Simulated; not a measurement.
Consider MgPt.

```yaml
crystal:
  lattice:
    - [-3.12908, -0.04697, 0.01883]
    - [-0.04697, -3.16192, 0.11107]
    - [-0.01883, -0.11107, 3.20155]
  atoms:
    - { symbol: Pt, position: [0.48642, 0.46935, 0.49095] }
    - { symbol: Mg, position: [0.00210, 0.00188, 0.01093] }
```

Space group P1; built by placing these elements on a known structure type; not relaxed (largest force 0.5 eV/Å).

These are results of DFT, PAW plane waves, r2SCAN, not measurements.

Question: Predict the valence pseudo-density and electron localisation function between the atoms.

Answer: Mg–Pt (2.64 Å): ρ is about 0.31 e/Å³ halfway; the ELF is about 0.35 at the midpoint.
Mg–Pt (2.71 Å): the density is about 0.28 e/Å³ at the midpoint; the ELF is about 0.35 at the midpoint.
Mg–Pt (2.75 Å): ρ is about 0.26 e/Å³ halfway; the ELF is about 0.35 at the midpoint.
Bader's partition of the density gives Pt −1.63 and Mg +1.63 e.

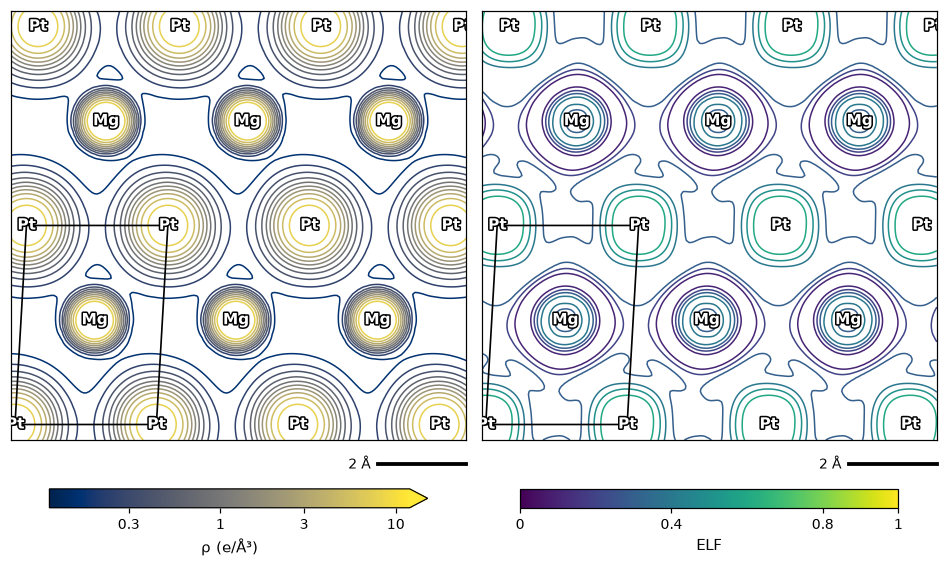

Computed valence pseudo-density and electron localisation function on the (11̄0) plane of the conventional cell, in this order. 

Core electrons are frozen (PAW), and the valence fields are smoothed inside the atomic spheres.

Run time: the run behind this (2 atoms in its input) needed 27 s on one thread of Arm Neoverse V1. Launch command: `dft run input.yaml --threads 1 --pin off --max-ram 2560MiB --backend cpu --events-out ev --progress --plain --runs-dir out`. The host was shared, and the program was a development build.
